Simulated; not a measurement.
Ti (Im-3m, No. 229): the geometry given to an electronic-structure calculation, possibly off equilibrium; the starting structure was generated, so it need not be a known form of this composition.

```
CELL_PARAMETERS angstrom
3.28057 0.00000 0.00000
0.00000 3.28057 0.00000
0.00000 0.00000 3.28057
ATOMIC_POSITIONS crystal
Ti 0.00000 0.00000 0.00000
Ti 0.50000 0.50000 0.50000
```

What will an iDPC-like image along [111] show? Simulated as the projected potential of neutral atoms (B = 0.5 Å²) blurred by a 1.09 Å probe, the thin-sample limit of integrated differential phase contrast. The speckle of an amorphous layer was added.

Answer. The columns repeat on a hexagonal net with a repeat of 2.68 Å (plane group p6mm). All columns are alike (Ti). The shortest distance between visible columns is 2.68 Å in projection. Along the beam the structure repeats every 2.84 Å (by the cell; the image doesn't show it).

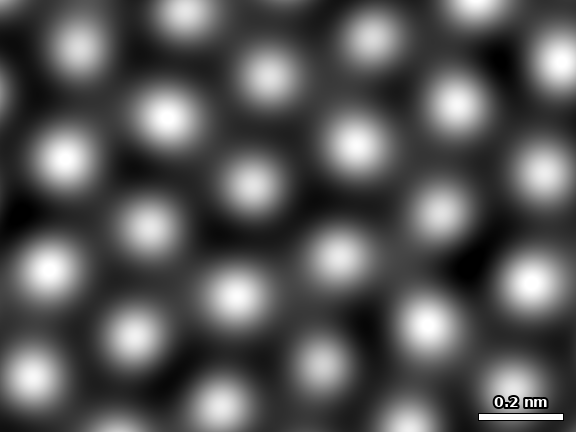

The simulated image.

Time and hardware: the PBE single point behind this took 0.68 s (wall time) on 4 threads (processor not recorded). The program was a development build.
